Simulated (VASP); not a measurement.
## Mending a single-point calculation on MgO

System: MgO (Fm-3m, 2 atoms in the cell).
Method of the first run: DFT, plane waves, PAW, settings varied from a r2SCAN run (VASP 6.6.1).

The structure was built on a prototype by a generator. Some settings of this run were made unusual or wrong on purpose. The geometry comes from this level: r2SCAN (a point of a series of strains). 

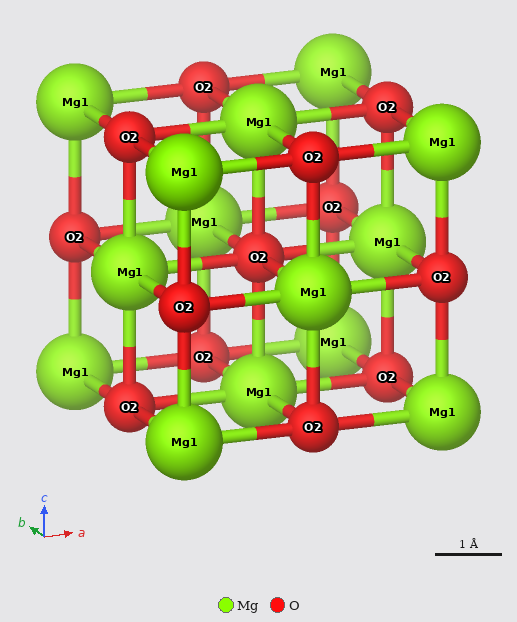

**Figure 1.** The structure as given in the input (ball-and-stick view of the cell 4 times as large as that of the calculation, set on its symmetry axes, seen slightly off an axis; atoms are numbered from 1 in the order of the input). Near neighbours in the crystal (not all of them lie inside the picture): Mg has 6 O at 2.12 Å; O has 6 Mg at 2.12 Å.

## INCAR, the first run
```
ENCUT = 520.000000
EDIFF = 1.00e-07
ALGO = Normal
METAGGA = R2SCAN
PREC = Accurate
IBRION = -1
ISIF = 2
NBANDS = 11
NSW = 0
LASPH = .TRUE.
LCHARG = .FALSE.
LWAVE = .FALSE.
LREAL = .FALSE.
NELM = 87
ISMEAR = 1
SIGMA = 0.4
```

## KPOINTS, the first run
```
KPOINTS created by Atomic Simulation Environment
0
Gamma
10 10 10
0 0 0
```

## POSCAR, the first run
```
Mg O
 1.0000000000000000
     0.0000000000000000    2.1231890895999999    2.1231890895999999
     2.1231890895999999    0.0000000000000000    2.1231890895999999
     2.1231890895999999    2.1231890895999999    0.0000000000000000
 Mg  O
   1   1
Cartesian
  0.0000000000000000  0.0000000000000000  0.0000000000000000
  2.1231890895999994  2.1231890895999994  2.1231890895999994
```

Command:
```bash
mpirun -np 1 vasp_std
```

Hardware: 1 CPU thread, shared host.

## OSZICAR and lines of OUTCAR (the first run)
```
N       E                     dE             d eps       ncg     rms          rms(c)
DAV:   1     0.680663024285E+01    0.68066E+01   -0.47811E+03  1194   0.670E+02
DAV:   2    -0.193294482664E+02   -0.26136E+02   -0.25478E+02  1196   0.139E+02
DAV:   3    -0.198444993844E+02   -0.51505E+00   -0.51229E+00  1269   0.167E+01
DAV:   4    -0.198458465211E+02   -0.13471E-02   -0.13471E-02  1136   0.967E-01
DAV:   5    -0.198458515352E+02   -0.50141E-05   -0.50140E-05  1220   0.586E-02    0.678E+00
DAV:   6    -0.160611422010E+02    0.37847E+01   -0.55737E+00  1082   0.127E+01    0.194E+00
DAV:   7    -0.161353642746E+02   -0.74222E-01   -0.21148E-01  1157   0.335E+00    0.144E+00
DAV:   8    -0.161481396566E+02   -0.12775E-01   -0.62894E-02  1079   0.244E+00    0.527E-01
DAV:   9    -0.161448498425E+02    0.32898E-02   -0.99477E-03  1109   0.658E-01    0.150E-01
DAV:  10    -0.161447289372E+02    0.12091E-03   -0.11534E-03  1160   0.243E-01    0.211E-02
DAV:  11    -0.161447489777E+02   -0.20041E-04   -0.11664E-05  1151   0.309E-02    0.655E-03
DAV:  12    -0.161447509112E+02   -0.19335E-05   -0.35030E-07  1181   0.410E-03    0.391E-03
DAV:  13    -0.161447507166E+02    0.19463E-06   -0.10171E-06  1109   0.680E-03    0.960E-05
DAV:  14    -0.161447504641E+02    0.25248E-06   -0.43493E-09   568   0.622E-04    0.125E-04
DAV:  15    -0.161447503857E+02    0.78434E-07   -0.91918E-10   556   0.187E-04
   1 F= -.16144750E+02 E0= -.16149800E+02  d E =0.151483E-01
[... from OUTCAR:]
   NELECT =       8.0000    total number of electrons
 E-fermi :   2.6375
  free  energy   TOTEN  =       -16.1447503857 eV
  energy  without entropy=      -16.1598986553  energy(sigma->0) =      -16.14979981
```

### Diagnose this run and give a change of the input that cures it.

Some settings of this run were drawn to be unusual or wrong (NELM = 87; ISMEAR = 1; SIGMA = 0.4). It converged; results that depend on the unusual settings are not reference values.

A run of the same system that converges differs from this input as follows (lines with − go, lines with + come):
```diff
+SIGMA = 0.010000
+ISMEAR = 0
+NELM = 120
-NELM = 87
-ISMEAR = 1
-SIGMA = 0.4
```

## OSZICAR and lines of OUTCAR (the second run)
```
N       E                     dE             d eps       ncg     rms          rms(c)
DAV:   1     0.680823510578E+01    0.68082E+01   -0.47811E+03  1194   0.670E+02
DAV:   2    -0.193350090533E+02   -0.26143E+02   -0.25506E+02  1196   0.139E+02
DAV:   3    -0.198530502823E+02   -0.51804E+00   -0.51762E+00  1269   0.168E+01
DAV:   4    -0.198543975548E+02   -0.13473E-02   -0.13473E-02  1136   0.967E-01
DAV:   5    -0.198544025693E+02   -0.50144E-05   -0.50144E-05  1220   0.586E-02    0.679E+00
DAV:   6    -0.160654830600E+02    0.37889E+01   -0.55944E+00  1082   0.127E+01    0.195E+00
DAV:   7    -0.161400812865E+02   -0.74598E-01   -0.21035E-01  1157   0.334E+00    0.144E+00
DAV:   8    -0.161528707361E+02   -0.12789E-01   -0.62775E-02  1079   0.244E+00    0.526E-01
DAV:   9    -0.161495972603E+02    0.32735E-02   -0.98852E-03  1109   0.656E-01    0.150E-01
DAV:  10    -0.161494777015E+02    0.11956E-03   -0.11469E-03  1160   0.242E-01    0.211E-02
DAV:  11    -0.161494977066E+02   -0.20005E-04   -0.11628E-05  1151   0.309E-02    0.655E-03
DAV:  12    -0.161494996270E+02   -0.19204E-05   -0.35160E-07  1181   0.411E-03    0.391E-03
DAV:  13    -0.161494994309E+02    0.19606E-06   -0.10124E-06  1109   0.679E-03    0.960E-05
DAV:  14    -0.161494991783E+02    0.25267E-06   -0.43102E-09   568   0.619E-04    0.125E-04
DAV:  15    -0.161494990998E+02    0.78450E-07   -0.91686E-10   556   0.187E-04
   1 F= -.16149499E+02 E0= -.16149499E+02  d E =-.259181E-56
       N       E                     dE             ncg
DAV:   1     0.521277620168E+03   -0.18096E+04      132
DAV:   2     0.330364287111E+03   -0.19091E+03      150
DAV:   3     0.326168000304E+03   -0.41963E+01      170
DAV:   4     0.326156885861E+03   -0.11114E-01      144
DAV:   5     0.326156845018E+03   -0.40844E-04      159
DAV:   6     0.326156844812E+03   -0.20537E-06      138
DAV:   7     0.326156844812E+03   -0.58196E-09      146
[... from OUTCAR:]
   NELECT =       8.0000    total number of electrons
 E-fermi :   2.7090
  free  energy   TOTEN  =       -16.1494990998 eV
  energy  without entropy=      -16.1494990998  energy(sigma->0) =      -16.14949910
```

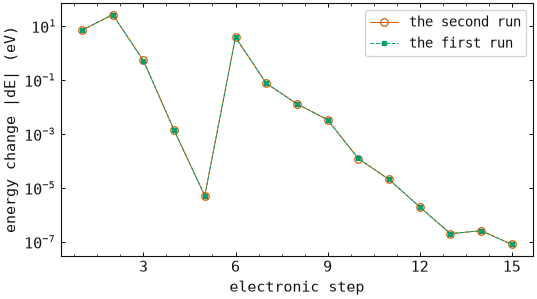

**Figure 2.** Convergence of the two runs: energy change |dE| against the electronic step. The second run takes 15 steps in all, and the first run takes 15.

## The two runs side by side

| quantity | the first run | the second run |
| --- | --- | --- |
| outcome | converged | converged |
| free energy per atom (eV) | −8.0724 | −8.0747 |
| energy per atom, smearing taken to zero (eV) | −8.0749 | −8.0747 |
| gap on the mesh (eV) | 5.36 | 5.36 |
| pressure (GPa) | −5.93 | −5.80 |
| largest force (eV/Å) | 0.000 | 0.000 |
| SCF iterations | 15 | 15 |
| irreducible k-points | 47 | 47 |

The energy of the second run (smearing taken to zero) is 0.15 meV per atom higher, which comes mainly from the change of smearing; a solver setting shouldn't move a converged energy. The number of SCF iterations is the same.

Notes on the second run: The cell is under a tension of 5.8 GPa at this level, so it is not at its equilibrium volume.

Of two timed runs behind this (inputs of 2 atoms), the shorter needed 31 s of wall time and the longer 33 s, on one MPI rank of Intel Xeon Platinum 8488C. Among them: r2SCAN single point, 31 s. The machines were shared with other jobs.
